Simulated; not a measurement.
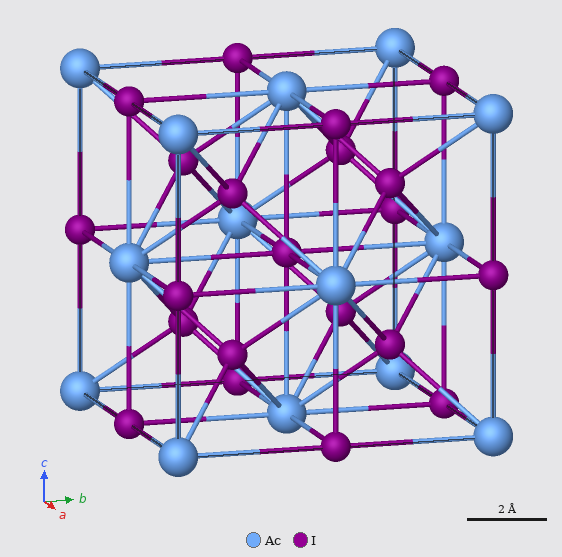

Crystal structure, ball-and-stick style, seen slightly off an axis. The outline marks the conventional unit cell.

AcI₃, D0₃ (BiF₃ or Fe₃Al type), space group Fm-3m (No. 225), a = 8.357 Å, b = 8.357 Å, c = 8.357 Å, α = 90.00°, β = 90.00°, γ = 90.00°. The model was built from a structure type filled with these elements by a generator (whether the compound takes this form wasn't checked). The cell was then set to another volume. A calculation with the program used it as input.

This one geometry was computed with an electronic-structure code (DFT, plane waves, PAW) at five levels of theory: PBE, LDA, PBEsol, PBE with spin-orbit coupling and r2SCAN.

Question: Which level gives the highest pressure at this volume, and what does that say about its equilibrium volume?

Answer: Highest: PBE (0.0 GPa), PBE with spin-orbit coupling (0.0 GPa) and r2SCAN (0.2 GPa), which points to the largest equilibrium volume. Lowest, with the smallest volume: LDA (-3.4 GPa). Levels within 0.5 GPa of each other can't be told apart.

Question: How does the band gap change with the level of theory?

Answer: PBE with spin-orbit coupling: a gap of 1.45 eV on the k-mesh; LDA: a gap of 1.52 eV on the k-mesh; PBEsol: a gap of 1.55 eV on the k-mesh; PBE: a gap of 1.62 eV on the k-mesh; r2SCAN: a gap of 1.98 eV on the k-mesh.

Question: Collect the results in a table.

Answer:
| level | cutoff (eV) | k-mesh of the run's cell | gap (eV) | pressure (GPa) |
| --- | --- | --- | --- | --- |
| PBE | 600 | 8×8×8 | 1.62 | 0.0 |
| LDA | 600 | 8×8×8 | 1.52 | -3.4 |
| PBEsol | 600 | 8×8×8 | 1.55 | -2.3 |
| PBE with spin-orbit coupling | 600 | 8×8×8 | 1.45 | 0.0 |
| r2SCAN | 600 | 8×8×8 | 1.98 | 0.2 |

Gaps are taken on the k-mesh, the band path or extra points of each run.

Wall times with 4 atoms in the input: PBE single point, 13 s; LDA single point, 14 s; PBEsol single point, 19 s; r2SCAN single point, 25 s; PBE single point with spin-orbit coupling, 1.9 min. They ran on 2 threads (processor not recorded). This isn't a like-for-like benchmark. The program was a development build.
